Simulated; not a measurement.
## ZnSe: band-structure calculation (part 2 of 2)

The same run, continued: ZnSe (I-4m2, 2 atoms in the cell); DFT, HSE06, plane waves, PAW, no spin polarisation; cutoff 420 eV, 6×6×6 k-mesh, fixed occupations. The structure was built on a prototype by a generator. The geometry comes from this level: r2SCAN (a point of a series of strains). It belongs to a series of runs on one base structure; here: biaxial_xy strain -2.0%.

Geometry of the input (Å; fractional positions):
```
0.0000  2.7744  2.8324
2.7744  0.0000  2.8324
2.7744  2.7744  0.0000
Zn 0.0000  0.0000  0.0000
Se 0.2500  0.2500  0.2500
```

### Output, continued
```
  k-point 0: bands = ["-43.7458", "-43.7458", "-43.7424", "-43.7409", "-43.7365", "-7.9308", "-1.6602", "-1.6520", "-1.6520", "-1.2931", "-1.2901", "6.6721", "6.7578", "6.7578", "9.3388", "13.6756", "13.6756", "13.6758"]
  k-point 1: bands = ["-43.7458", "-43.7458", "-43.7424", "-43.7408", "-43.7365", "-7.7228", "-1.6321", "-1.6250", "-1.6147", "-1.2941", "-1.2929", "4.7146", "6.4040", "6.4852", "10.5599", "13.7791", "14.1259", "14.1428"]
  k-point 2: bands = ["-43.7457", "-43.7457", "-43.7423", "-43.7408", "-43.7365", "-7.2550", "-1.5876", "-1.5788", "-1.4043", "-1.2885", "-1.2845", "2.1668", "5.8997", "6.0217", "10.6291", "14.2895", "14.4470", "15.7051"]
  k-point 29: bands = ["-43.7455", "-43.7455", "-43.7425", "-43.7408", "-43.7364", "-6.6957", "-1.5310", "-1.4091", "-1.4091", "-1.2471", "-1.0573", "1.2721", "4.3373", "4.3373", "10.5491", "11.3547", "19.1113", "19.8909"]
```

### File bands.tsv
```
# k_distance	band_0	band_1	band_2	band_3	band_4	band_5	band_6	band_7	band_8	band_9	band_10	band_11	band_12	band_13	band_14	band_15	band_16	band_17
# fermi_ev = 6.757757
# lock_threshold_ev = 1e-6
# [0, 0, 0] at k_distance = 0.000000
# [-0.5, -0.5, 0] at k_distance = 1.109155
# [-0.375, -0.375, 0.25] at k_distance = 1.509507
# [-0.375, 0, 0.375] at k_distance = 2.200589
# [0, 0, 0.5] at k_distance = 2.891672
# [-0.5, -0.25, 0.25] at k_distance = 3.684212
# levels_relative_to = fermi_ev
# free_energy_ev = -8791.142555
# largest_residual_norms_ev = 5.686e-4 5.889e-4 1.920e-4 8.411e-5 8.659e-5 3.578e-4 1.426e-3 1.833e-3 1.994e-3 2.557e-3 2.099e-3 4.830e-4 8.083e-4 6.463e-4 7.137e-4 9.793e-4 1.453e-3 1.537e-3
0.000000	-50.503548	-50.503548	-50.500174	-50.498617	-50.494303	-14.688573	-8.417945	-8.409738	-8.409738	-8.050833	-8.047905	-0.085681	0.000000	0.000000	2.581061	6.917826	6.917826	6.918071
1.109155	-50.503230	-50.503230	-50.500274	-50.498558	-50.494122	-13.453472	-8.288720	-8.166843	-8.166843	-8.004842	-7.815032	-5.485695	-2.420490	-2.420490	3.791345	4.596949	12.353587	13.133165
1.509507	-50.503297	-50.503284	-50.500149	-50.498526	-50.494145	-13.467064	-8.288050	-8.205452	-8.121056	-8.031840	-7.716713	-5.301500	-3.564315	-1.976381	4.596638	6.969660	10.355449	10.779613
2.200589	-50.503551	-50.503290	-50.499851	-50.498450	-50.494213	-13.445812	-8.288283	-8.208651	-8.128149	-8.028568	-7.702408	-5.218104	-3.559841	-2.102179	4.441288	6.768455	10.430507	10.679867
2.891672	-50.503433	-50.503401	-50.500008	-50.498494	-50.494215	-13.745514	-8.329476	-8.319175	-8.037215	-8.030888	-7.845015	-5.864923	-1.079178	-0.939323	3.703005	7.378810	7.561309	9.810592
3.684212	-50.503447	-50.503232	-50.500031	-50.498497	-50.494173	-13.429058	-8.270480	-8.217430	-8.089214	-8.060783	-7.670908	-5.194471	-3.220564	-3.028760	6.456214	7.134051	8.388581	8.822877
```

### File rho_z.tsv
```
# z_ang	rho[e/angstrom^3]
# format = dft-planar-average/11
# lattice	0.000000000	2.774356059	2.832420683
# lattice	2.774356059	0.000000000	2.832420683
# lattice	2.774356059	2.774356059	0.000000000
# sites	2
# site	30	0.000000000	0.000000000	0.000000000
# site	34	1.387178029	1.387178029	1.416210341
0.000000	1.342384e0
0.145316	1.256801e0
0.290632	1.036090e0
0.435948	9.082840e-1
0.581264	9.908874e-1
0.726580	1.240130e0
0.871896	1.482792e0
1.017212	1.518199e0
1.162528	1.289206e0
1.307844	9.274637e-1
1.453160	6.033471e-1
1.598476	3.887059e-1
1.743792	2.668401e-1
1.889108	1.998310e-1
2.034424	1.596665e-1
2.179740	1.312976e-1
2.325056	1.101884e-1
2.470372	9.655282e-2
2.615688	9.051691e-2
2.761004	9.291166e-2
2.906320	1.069661e-1
3.051636	1.369826e-1
3.196952	1.924662e-1
3.342268	2.984068e-1
3.487584	4.977816e-1
3.632900	8.136616e-1
3.778216	1.160066e0
```

### File v_z.tsv
```
# z_ang	v_es[eV]	v_tot[eV]
# format = dft-planar-average/11
# xc	hse06
# density_cutoff_ev	1680
# datasets	Zn=:simpson_from_first_knot:soft:fock:shift=0	Se=:simpson_from_first_knot:soft:fock:shift=0
# lattice	0.000000000	2.774356059	2.832420683
# lattice	2.774356059	0.000000000	2.832420683
# lattice	2.774356059	2.774356059	0.000000000
# sites	2
# site	30	0.000000000	0.000000000	0.000000000
# site	34	1.387178029	1.387178029	1.416210341
0.000000	6.425489e-1	-8.935186e0
0.145316	-1.663094e-1	-9.998186e0
0.290632	-3.982900e-1	-1.035521e1
0.435948	-6.704609e-2	-1.003996e1
0.581264	6.578821e-1	-9.229715e0
0.726580	1.614960e0	-8.099593e0
0.871896	2.690947e0	-6.801261e0
1.017212	3.735639e0	-5.515025e0
1.162528	4.560911e0	-4.390948e0
1.307844	5.125791e0	-3.442370e0
1.453160	5.632746e0	-2.507562e0
1.598476	6.239079e0	-1.458288e0
1.743792	7.028443e0	-2.274979e-1
1.889108	8.052100e0	1.220903e0
2.034424	9.157029e0	2.719996e0
2.179740	1.002143e1	3.912426e0
2.325056	1.045861e1	4.603445e0
2.470372	1.055340e1	4.844287e0
2.615688	1.042104e1	4.714695e0
2.761004	1.000889e1	4.268560e0
2.906320	9.180809e0	3.377753e0
3.051636	8.019781e0	1.918436e0
3.196952	6.726502e0	4.983320e-2
3.342268	5.431032e0	-1.935525e0
3.487584	4.180660e0	-3.873272e0
3.632900	2.989953e0	-5.682600e0
3.778216	1.791528e0	-7.393816e0
```

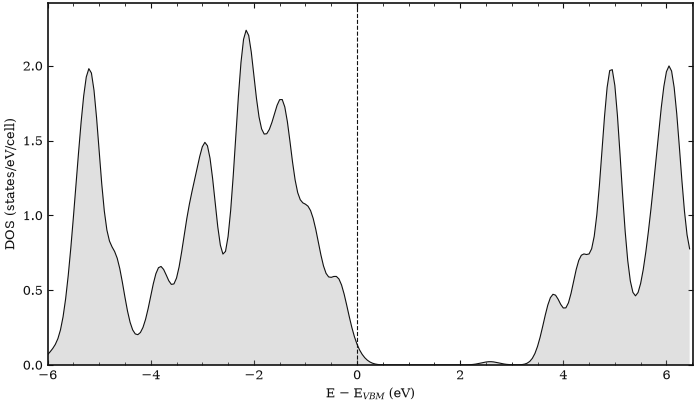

Figure 1. Density of states (the curve is built from the levels of the k mesh with Gaussians 0.4 eV wide, which also blur the band edges), with energies from the valence-band top. There is a gap of 2.58 eV on the k-point mesh. Small ripples come from the finite k-point mesh.

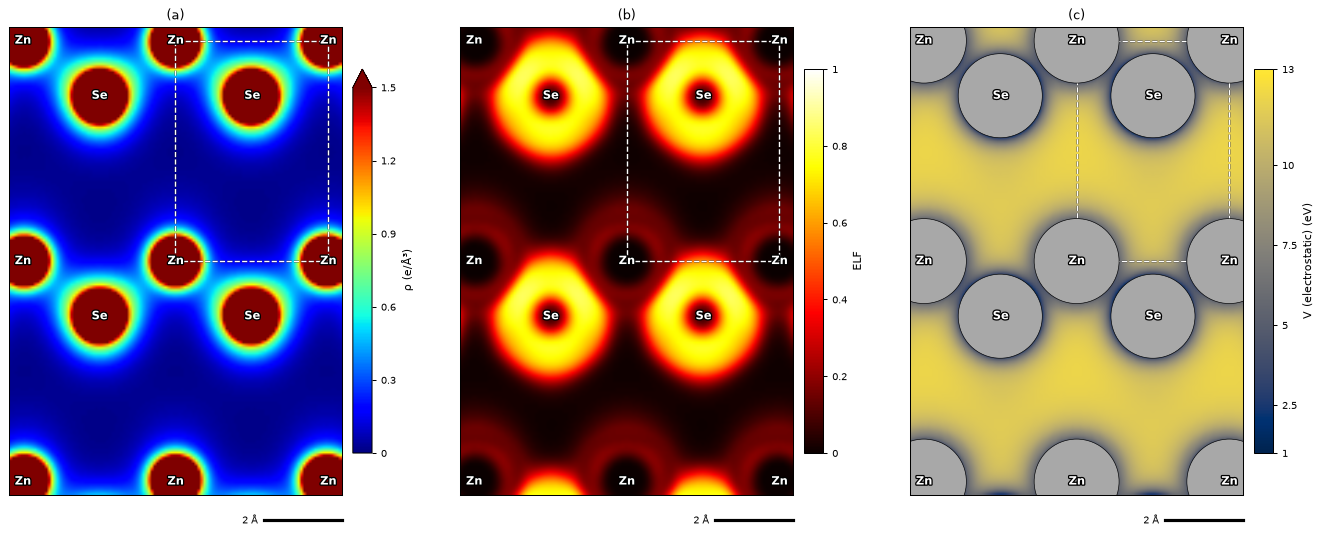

Figure 2. (a) valence charge density (pseudo); (b) ELF; (c) electrostatic potential energy of an electron on the (100) plane of the conventional cell. Grey discs, where drawn, cover atomic cores. The section cuts through Zn and Se sites. Zn–Se (2.42 Å): ρ is about 0.49 e/Å³ halfway; the ELF is about 0.60 at the midpoint. Away from the nuclei the density in this plane falls to 0.01 e/Å³ at its lowest. Outside the cores the potential energy rises away from the atoms and is highest about 2.4 Å from the nearest atoms; outside the discs it spans about 10 eV, and its zero is arbitrary. The plotted fields are those of the smooth pseudo-waves, so they aren't physical inside the PAW spheres.

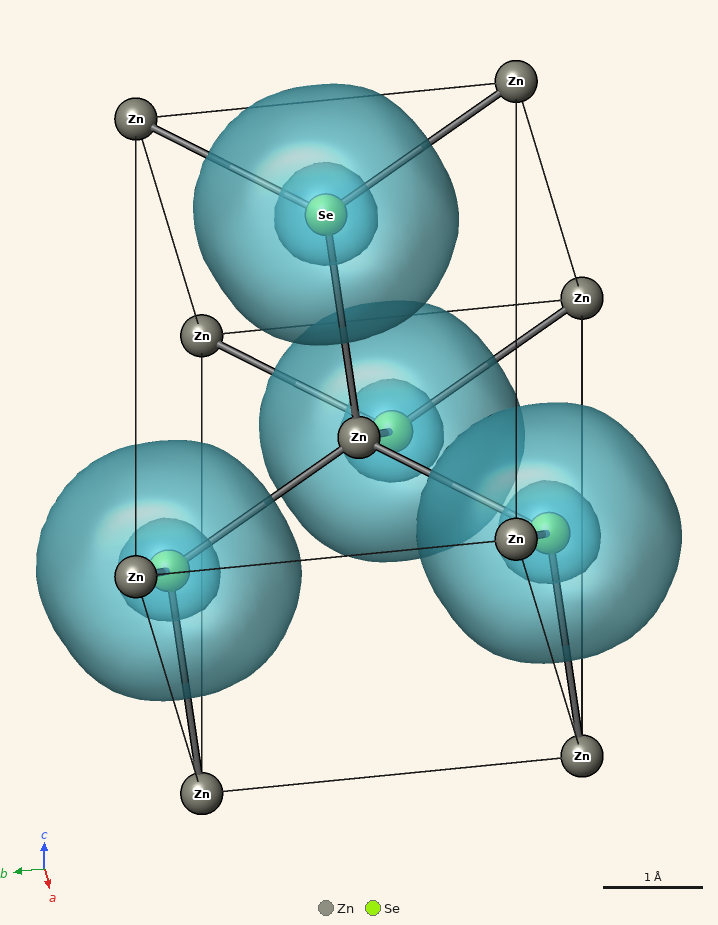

Figure 3. Isosurface of the electron localisation function at 0.6 (cyan), seen at an oblique angle. Only the valence region is drawn (cores and ρ < 0.01 e/Å³ removed). Sticks mark near contacts. The outline is the cell set on symmetry axes. Profiles from the grid: Zn–Se (2.42 Å): the ELF is about 0.60 at the midpoint.

Timing: the HSE06 single point behind this (2 atoms in its input) took 50 s on 4 threads (processor not recorded). Command: `dft run input.yaml --threads 4 --pin off --max-ram 3686MiB --backend cpu --events-out ev --progress --plain --runs-dir out`. The program was a development build.
